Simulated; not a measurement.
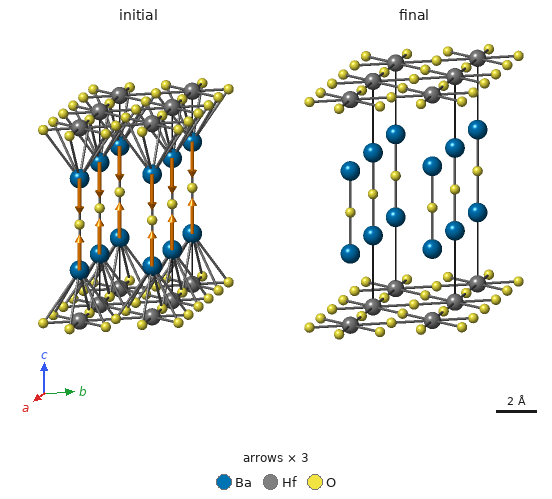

The structure of a crystal of Ba$_{2}$HfO$_{4}$ (a generated structure, set up in P6/mmm) (coarse preliminary run) before (left) and after (right) a relaxation, at one scale. The orange arrows give the displacements (the part carried along by the change of the cell is left out), 3 times their true length.

Style: ball-and-stick. Shown: the cell of the calculation, repeated 2 × 1 × 1 with one cell outlined, slightly off an axis.

Computed with an electronic-structure code, DFT PBE, scalar-relativistic, plane waves, PAW. Set-up: plane-wave cutoff 420 eV; k-point mesh 6 × 6 × 2; occupations gaussian; smearing width 0.1 eV; no spin polarisation; cell and atoms relaxed; force threshold 0.04 eV/Å; at most 70 steps.

**Describe what moved and what it gained.**

The largest moves relative to the cell, 0.64 Å, are those of Ba atoms. O and Hf stay in place. The drawn cell changes as follows: a = b 3.841 → 4.336 Å (+12.9 %), c 10.154 → 11.859 Å (+16.8 %); the volume changes by +48.8 %. Some distances before and after: Ba–Hf 2.669 → 3.752 Å, Ba–O 3.288 → 4.333 Å, Hf–O 1.920 → 2.168 Å, Ba–O 2.408 → 2.177 Å. Near contacts open: Ba–O (3.29 → 4.33 Å). The space group stays P6/mmm (No. 191). Over 9 accepted moves (11 points after the start) the energy falls by 7.926 eV per cell of the calculation. The largest force component goes from 6.2 to 0.014 eV/Å. Pressure: 37.33 GPa at the start and 0.12 GPa at the end. The SCF was repeated twice at an unchanged geometry on a basis and grid sized afresh for the cell, which shifted the energy by 0.498 eV per cell of the calculation at most. Cost: 61 s on 1 thread of Intel(R) Xeon(R) Platinum 8488C (Sapphire Rapids), on a shared host, peak memory 0.55 GiB.
